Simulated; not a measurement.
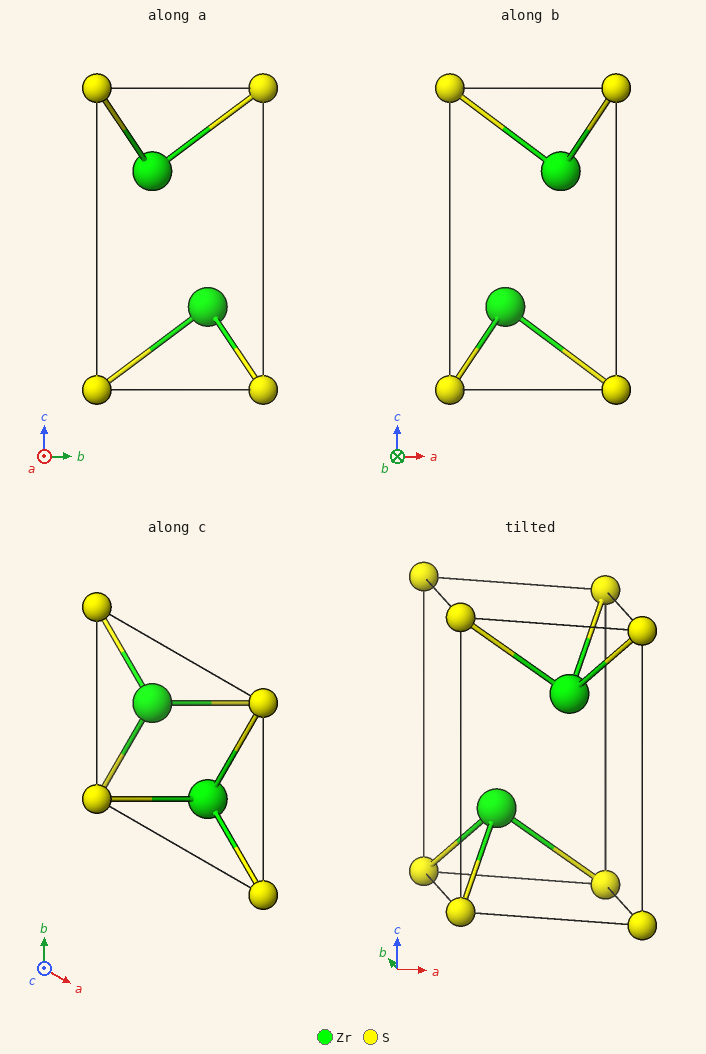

View along the a axis, along the b axis, along the c axis and slightly off an axis, drawn as a ball-and-stick model. The conventional unit cell is drawn as a box.

Lattice parameters: a = 3.588 Å, b = 3.588 Å, c = 5.639 Å, α = 90.00°, β = 90.00°, γ = 120.00°. Put a along x and b in the xy plane.

### Reconstruct the structure as a POSCAR file, with free fractional coordinates to two decimals.

```
Zr S
1.0
     3.588    0.000    0.000
    -1.794    3.108    0.000
     0.000    0.000    5.639
Zr S
2 1
Direct
  0.3333 0.6667 0.28
  0.6667 0.3333 0.72
  0.00 0.00 0.00
```

Its origin is a structure type filled with these elements by a generator (whether the compound takes this form wasn't checked). It was relaxed at fixed volume with DFT PBE, scalar-relativistic, plane waves, PAW.

Time and hardware: a run of the PBE fixed-volume relaxation behind this (3 atoms in its input) took 85 s of wall time on one thread of Arm Neoverse V2, with a peak memory of 0.55 GiB. The host was shared, and the program was a development build.
